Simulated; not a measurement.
# What a change does: geometry relaxation on B

System: B (Pmmn, 2 atoms in the cell).
Method of run 1: Kohn-Sham DFT of a periodic cell, RPBE with D4, built-in PAW, no spin polarisation.

The structure was built on a prototype by a generator; it need not be a known phase. Text and figures count atoms from 1; the logs count them from 0 in places.

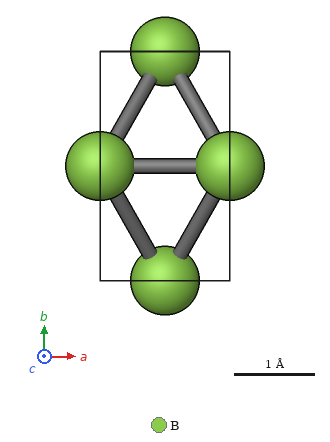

The input geometry (ball-and-stick view of the cell of the calculation, along the c axis; atoms are numbered from 1 in the order of the input). An atom can appear more than once, as a periodic image.

## Input file, run 1
```yaml
crystal:
  lattice:
    - [1.62456, 0.0, 0.0]
    - [0.0, 2.86615, 0.0]
    - [0.0, 0.0, 3.9144]
  atoms:
    - { symbol: B, position: [0.0, 0.5, 0.60926] }
    - { symbol: B, position: [0.5, 0.0, 0.39074] }
hamiltonian:
  xc: rpbe
  pseudopotentials: { kind: paw }
  dispersion: d4
kpoints:
  mp_grid: { grid: [16, 9, 7] }
scf:
  occupations: { method: fermi_dirac, width: 0.05 }
output:
  forces: true
  stress: true
  eigenvalues: true
relax:
  f_tol: 0.01
  max_steps: 40
  cell: { stress_tol: 0.05 }
```

Command:
```bash
dft run input.yaml --threads 2 --pin off --max-ram 5632MiB --backend cpu --events-out ev --progress --plain --runs-dir out
```

Hardware: 2 threads of Arm Neoverse V2, 24 GiB of memory available, shared host.

## Output, shortened to warnings, some set-up lines, iterations and results (run 1)
```
Basis set: ecut = 420 eV, 361 PW (Γ), exchange–correlation on 24×40×54 points (8 copies of the dense FFT grid, shifted against one another)
Symmetry: 8 space group operations
k-points: 180 of 1008
Initial density: superposition of atomic densities (neutral atoms: chi_scale 0, normalization atom), corrected by the library's trained network
[...]
SCF iter   1: F=—  HF=-313.916128 eV  |F-HF|=—  |Δ(HF+E_count)|=         —  Δρ=1.31e-2  dr2=5.33e-2  ethr=1.77e-3  ⟨swp⟩=5.1  Hψ=9243  notcnv=0
SCF iter   2: F=—  HF=-313.905865 eV  |F-HF|=—  |Δ(HF+E_count)|=   1.03e-2  Δρ=7.83e-3  dr2=2.22e-2  ethr=8.88e-4  ⟨swp⟩=1.0  Hψ=2701  notcnv=0
SCF iter   3: F=—  HF=-313.897659 eV  |F-HF|=—  |Δ(HF+E_count)|=   8.21e-3  Δρ=1.00e-3  dr2=1.49e-4  ethr=3.70e-4  ⟨swp⟩=2.5  Hψ=2239  notcnv=0  defer=2
SCF iter   4: F=—  HF=-313.897753 eV  |F-HF|=—  |Δ(HF+E_count)|=   9.46e-5  Δρ=9.41e-5  dr2=9.31e-7  ethr=2.48e-6  ⟨swp⟩=2.3  Hψ=1743  notcnv=0  defer=40
SCF iter   5: F=—  HF=-313.897756 eV  |F-HF|=—  |Δ(HF+E_count)|=   2.57e-6  Δρ=1.47e-5  dr2=2.45e-8  ethr=1.55e-8  ⟨swp⟩=2.0  Hψ=1543  notcnv=0  defer=43
[... 80 lines ...]
SCF iter   6: F=-313.964263 eV  HF=-313.964263 eV  |F-HF|=1.14e-13  |Δ(HF+E_count)|=    0.00e0  Δρ=1.95e-9  dr2=4.48e-16  ethr=1.00e-12  ⟨swp⟩=1.0  Hψ=1260  notcnv=0
SCF iter   7: F=-313.964263 eV  HF=-313.964263 eV  |F-HF|=5.68e-14  |Δ(HF+E_count)|=  1.14e-13  Δρ=6.51e-10  dr2=6.23e-17  ethr=1.00e-12  ⟨swp⟩=1.0  Hψ=1260  notcnv=0
SCF iter   8: F=-313.964263 eV  HF=-313.964263 eV  |F-HF|=1.14e-13  |Δ(HF+E_count)|=    0.00e0  Δρ=7.33e-11  dr2=1.32e-18  ethr=1.00e-12  ⟨swp⟩=1.5  Hψ=3198  notcnv=0
SCF 11 converged in 8 iterations: F = -313.964263 eV  dr2 = 1.32e-18
relax step  11: F+E_penalty+E_count = -313.96426275 eV  Δ(F+E_penalty+E_count) = +7.856e-5 eV  max|allowed force component| = 2.731e-4 eV/Å  Δτ_max = 0.0000 Å  P = -0.001 GPa …
basis re-selected at this cell: Δ(F+E_penalty+E_count) = +7.856e-5 eV, ΔP = -0.003 GPa vs the last step (what re-selecting the basis moved, of the pressure what is left beyond the Pulay correction that the steps carried, after the strain that the cell walked since its last selection, with what the …
SCF converged after 8 iterations
Free energy (F): -313.964263 eV
Harris-Foulkes:  -313.964263 eV  (|F-HF|=1.14e-13)
Internal energy: -313.962267 eV  (E = F + TS)
E sigma→0 (E₀):  -313.963265 eV
Entropy (-TS):   -0.001995 eV (-0.998 meV/atom)
Fermi energy:    8.974988 eV
--- Per-component energies (eV) ---
  E_band       = 9.069723
  E_kinetic    = 98.800932
  E_local      = -72.850269  (includes V_loc(G=0)·N_el)
  E_nonlocal   = 22.657632
  E_hartree    = 20.854187
  E_xc         = -64.421844
  E_vxc        = -76.389402  (∫ρ·V_xc dr)
  E_paw        = -159.358504  (= ΣΔE_a)
  E_vpaw       = -4.857540  (= ΣTr[D̂ρ^β])
  E_aug_tail   = -0.000006  (compensation charges beyond the density's cutoff)
  E_ewald      = -158.664966
  E_disp       = -0.958281  (pairwise vdW)
  E_core_change = -0.021150  (= ΣΔE_core)
  E_smearing   = -0.001995  (= −TS)
  E_closure    = 0.000000  (closes the sum)
  Σ components = -313.964263   (vs F -313.964263, Δ=0.00e0)
--- Forces (eV/Å), atoms counted from 1 ---
  atom   1  B      0.00000000     0.00000000     0.00027306
  atom   2  B      0.00000000     0.00000000    -0.00027306
  max |Σ_I F_I| component: 0.00e0 eV/Å
--- Stress (GPa, compression-positive) ---
       -0.003799       0.000000       0.000000
        0.000000      -0.016932       0.000000
        0.000000       0.000000       0.017719
  P = ⅓ Tr σ = -0.0010 GPa (-0.010 kbar)
--- Relaxed structure (9 steps of the walk, 9 accepted, 2 SCFs on fresh bases) ---
  F+E_penalty+E_count = -313.96426275 eV   max|allowed force component| = 2.731e-4 eV/Å   (the final SCF, on the basis selected at the relaxed cell)
  cell:  # Å, volume = 15.6618 Å³
    - [1.6174542374119918, 0.0, 0.0]
    - [0.0, 2.819583328205257, 0.0]
    - [0.0, 0.0, 3.4342018637731044]
  atoms:
    - { symbol: B, position: [0.0, 0.5, 0.6287141889177723] }
    - { symbol: B, position: [0.5, 0.0, 0.37128581108222763] }
```

Run 2 used a changed input.

## The two runs side by side

| quantity | run 1 | run 2 |
| --- | --- | --- |
| outcome | converged | converged |
| free energy per atom (eV) | −156.9821 | −157.1355 |
| energy per atom, smearing taken to zero (eV) | −156.9816 | −157.1350 |
| gap on the mesh (eV) | 0.00 | 0.00 |
| pressure (GPa) | 0.00 | −0.01 |
| volume per atom (Å³) | 7.83 | 7.40 |
| largest force (eV/Å) | 0.000 | 0.000 |
| SCF iterations | 68 | 68 |
| irreducible k-points | 180 | 180 |
| wall time (shared host) | 14 s | 9.9 s |

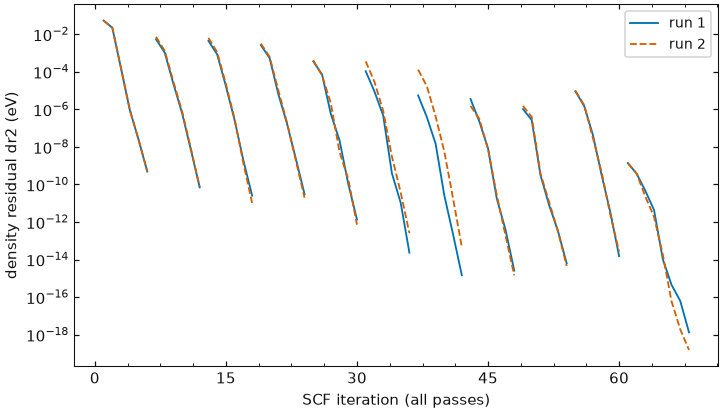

Convergence of the two runs: density residual dr2 against the SCF iteration. A break in a curve parts two SCF passes. Run 1 takes 68 iterations in all, and run 2 takes 68.

Which change of the input explains these differences?

The change (lines with − go, lines with + come):
```diff
-  dispersion: d4
+  dispersion: d3bj
```

The total energies belong to different models, so their difference says nothing on which is more stable or more accurate. The volume per atom goes from 7.83 to 7.40 Å³. The number of SCF iterations is the same.

## Output, shortened to warnings, some set-up lines, iterations and results (run 2)
```
Basis set: ecut = 420 eV, 361 PW (Γ), exchange–correlation on 24×40×54 points (8 copies of the dense FFT grid, shifted against one another)
Symmetry: 8 space group operations
k-points: 180 of 1008
Initial density: superposition of atomic densities (neutral atoms: chi_scale 0, normalization atom), corrected by the library's trained network
[...]
SCF iter   1: F=—  HF=-314.187547 eV  |F-HF|=—  |Δ(HF+E_count)|=         —  Δρ=1.31e-2  dr2=5.33e-2  ethr=1.77e-3  ⟨swp⟩=5.1  Hψ=9243  notcnv=0
SCF iter   2: F=—  HF=-314.177284 eV  |F-HF|=—  |Δ(HF+E_count)|=   1.03e-2  Δρ=7.83e-3  dr2=2.22e-2  ethr=8.88e-4  ⟨swp⟩=1.0  Hψ=2701  notcnv=0
SCF iter   3: F=—  HF=-314.169078 eV  |F-HF|=—  |Δ(HF+E_count)|=   8.21e-3  Δρ=1.00e-3  dr2=1.49e-4  ethr=3.70e-4  ⟨swp⟩=2.5  Hψ=2239  notcnv=0  defer=2
SCF iter   4: F=—  HF=-314.169172 eV  |F-HF|=—  |Δ(HF+E_count)|=   9.46e-5  Δρ=9.41e-5  dr2=9.31e-7  ethr=2.48e-6  ⟨swp⟩=2.3  Hψ=1743  notcnv=0  defer=40
SCF iter   5: F=—  HF=-314.169175 eV  |F-HF|=—  |Δ(HF+E_count)|=   2.57e-6  Δρ=1.47e-5  dr2=2.45e-8  ethr=1.55e-8  ⟨swp⟩=2.0  Hψ=1543  notcnv=0  defer=43
[... 80 lines ...]
SCF iter   6: F=-314.270960 eV  HF=-314.270960 eV  |F-HF|=1.14e-13  |Δ(HF+E_count)|=  1.14e-13  Δρ=1.04e-9  dr2=5.98e-17  ethr=1.00e-12  ⟨swp⟩=1.0  Hψ=1260  notcnv=0
SCF iter   7: F=-314.270960 eV  HF=-314.270960 eV  |F-HF|=0.00e0  |Δ(HF+E_count)|=  5.68e-14  Δρ=1.44e-10  dr2=1.90e-18  ethr=1.00e-12  ⟨swp⟩=1.0  Hψ=1260  notcnv=0
SCF iter   8: F=-314.270960 eV  HF=-314.270960 eV  |F-HF|=1.71e-13  |Δ(HF+E_count)|=  1.71e-13  Δρ=2.74e-11  dr2=1.53e-19  ethr=1.00e-12  ⟨swp⟩=1.1  Hψ=3079  notcnv=0
SCF 11 converged in 8 iterations: F = -314.270960 eV  dr2 = 1.53e-19
relax step  11: F+E_penalty+E_count = -314.27096011 eV  Δ(F+E_penalty+E_count) = +8.372e-5 eV  max|allowed force component| = 5.221e-5 eV/Å  Δτ_max = 0.0000 Å  P = -0.006 GPa …
basis re-selected at this cell: Δ(F+E_penalty+E_count) = +8.372e-5 eV, ΔP = -0.005 GPa vs the last step (what re-selecting the basis moved, of the pressure what is left beyond the Pulay correction that the steps carried, after the strain that the cell walked since its last selection, with what the …
SCF converged after 8 iterations
Free energy (F): -314.270960 eV
Harris-Foulkes:  -314.270960 eV  (|F-HF|=1.71e-13)
Internal energy: -314.269144 eV  (E = F + TS)
E sigma→0 (E₀):  -314.270052 eV
Entropy (-TS):   -0.001816 eV (-0.908 meV/atom)
Fermi energy:    9.667135 eV
--- Per-component energies (eV) ---
  E_band       = 13.140019
  E_kinetic    = 99.856097
  E_local      = -62.722258  (includes V_loc(G=0)·N_el)
  E_nonlocal   = 22.777861
  E_hartree    = 17.512660
  E_xc         = -64.802724
  E_vxc        = -76.906235  (∫ρ·V_xc dr)
  E_paw        = -159.391976  (= ΣΔE_a)
  E_vpaw       = -4.890762  (= ΣTr[D̂ρ^β])
  E_aug_tail   = -0.000006  (compensation charges beyond the density's cutoff)
  E_ewald      = -166.138785
  E_disp       = -1.338864  (pairwise vdW)
  E_core_change = -0.021150  (= ΣΔE_core)
  E_smearing   = -0.001816  (= −TS)
  E_closure    = -0.000000  (closes the sum)
  Σ components = -314.270960   (vs F -314.270960, Δ=0.00e0)
--- Forces (eV/Å), atoms counted from 1 ---
  atom   1  B      0.00000000     0.00000000    -0.00005221
  atom   2  B     -0.00000000    -0.00000000     0.00005221
  max |Σ_I F_I| component: 0.00e0 eV/Å
--- Stress (GPa, compression-positive) ---
        0.001801       0.000000       0.000000
        0.000000      -0.019486       0.000000
        0.000000       0.000000      -0.000803
  P = ⅓ Tr σ = -0.0062 GPa (-0.062 kbar)
--- Relaxed structure (9 steps of the walk, 9 accepted, 2 SCFs on fresh bases) ---
  F+E_penalty+E_count = -314.27096011 eV   max|allowed force component| = 5.221e-5 eV/Å   (the final SCF, on the basis selected at the relaxed cell)
  cell:  # Å, volume = 14.7910 Å³
    - [1.6116091150923684, 0.0, 0.0]
    - [0.0, 2.7808980895402056, 0.0]
    - [0.0, 0.0, 3.3003049110125446]
  atoms:
    - { symbol: B, position: [0.0, 0.5000000000000001, 0.6355871572764149] }
    - { symbol: B, position: [0.49999999999999994, 0.0, 0.3644128427235849] }
```

For both runs: Points of doubt noted for this run: forces on files of another functional.
